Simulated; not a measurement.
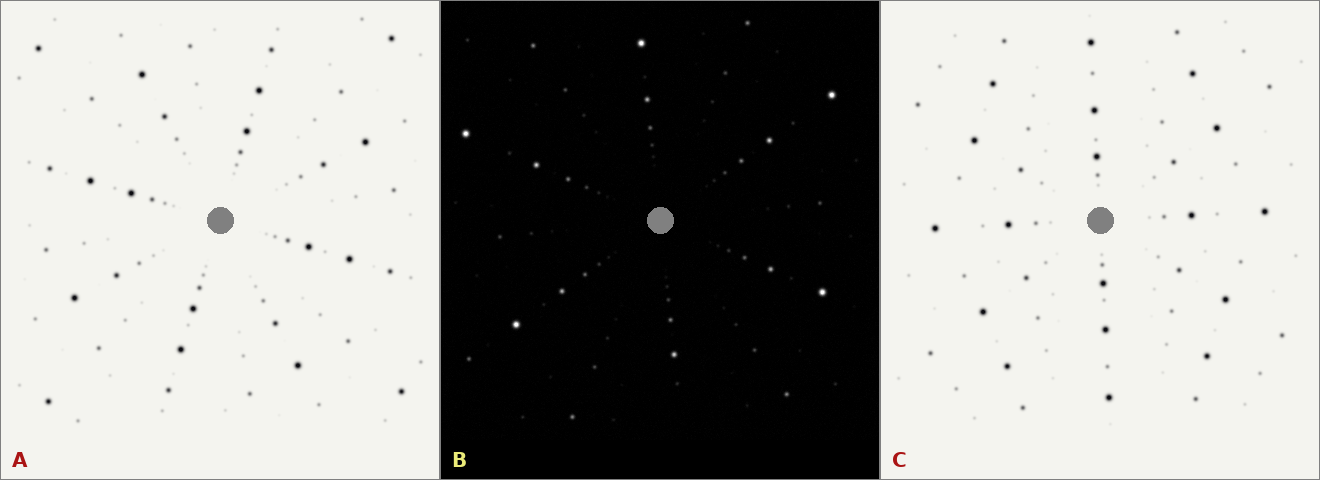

Simulated back-reflection Laue patterns (white X-rays, 0.45 to 2.2 Å, flat plate covering ±45° about the beam, kinematic intensities, seen from the source). Crystal: Co, space group Fm-3m (No. 225), a = 3.415 Å. Structure: the input geometry of an electronic-structure calculation (not necessarily at equilibrium); the starting structure was generated, so it need not be a known form of this composition.

```cif
data_structure
_symmetry_space_group_name_H-M 'Fm-3m'
_symmetry_Int_Tables_number 225
_cell_length_a 3.4148
_cell_length_b 3.4148
_cell_length_c 3.4148
_cell_angle_alpha 90.000
_cell_angle_beta 90.000
_cell_angle_gamma 90.000
_cell_volume 39.82
loop_
_atom_site_label
_atom_site_type_symbol
_atom_site_symmetry_multiplicity
_atom_site_Wyckoff_symbol
_atom_site_fract_x
_atom_site_fract_y
_atom_site_fract_z
_atom_site_occupancy
Co1 Co 4 a 0.00000 0.00000 0.00000 1
```

The directions [001], [110], [111] point towards the source, in some order. Which is which?

Answer. A: [001], symmetry 4mm (a fourfold axis with mirror lines). B: [111], symmetry 3m (a threefold axis with three mirror lines). C: [110], symmetry 2mm (a twofold axis with two mirror lines). The Laue class is m-3m.

Cost: the calculation behind this took 15 s (wall time) on one thread of Intel Xeon Platinum 8259CL (Skylake/Cascade Lake). Launch command: `dft run input.yaml --threads 1 --pin off --max-ram 3584MiB --backend cpu --events-out ev --progress --plain --runs-dir out`. The host was shared, and the program was a development build.
